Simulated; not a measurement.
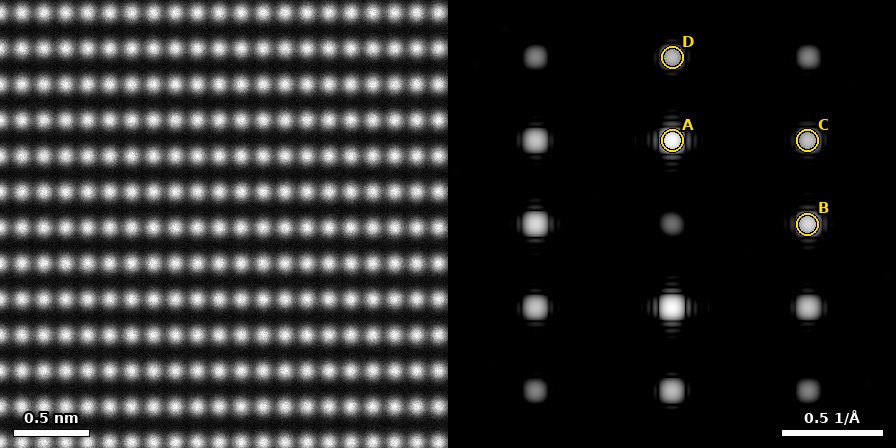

HAADF-like image of Ga (Fm-3m, No. 225) along [211]. Simulation: incoherent imaging, intensity Z^1.7 per atom, probe width 0.87 Å, thin sample. The probe carries 15 % of its weight in a tail 2.5 times as wide. The display is stretched by a gamma of 0.8; percentages refer to the linear signal. Shot noise was added. Model: coordinates from a relaxation with the program, DFT, r2SCAN, plane waves (500 eV) with PAW, scalar-relativistic; the starting structure was generated, so it need not be a known form of this composition.

The right panel is the modulus of the image's Fourier transform on a logarithmic scale.

a = 4.154 Å, b = 4.154 Å, c = 4.154 Å, α = 90.00°, β = 90.00°, γ = 90.00°

Question: Index the marked spots and give their plane spacings (the zone axis points at the viewer; indices equivalent by symmetry, or all signs reversed, are as good).

Answer: A: (1 -1 -1), d = 2.40 Å; B: (0 -2 2), d = 1.47 Å; C: (1 -3 1), d = 1.25 Å; D: (2 -2 -2), d = 1.20 Å. A and B enclose 90°, and every spot obeys the zone law hu + kv + lw = 0 for [211].

The r2SCAN relaxation behind this needed 15 s on one thread of Intel Xeon Platinum 8259CL (Skylake/Cascade Lake). Launch command: `dft run input.yaml --threads 1 --pin off --max-ram 3584MiB --backend cpu --events-out ev --progress --plain --runs-dir out`. The host was shared, so the time is rough. The program was a development build.
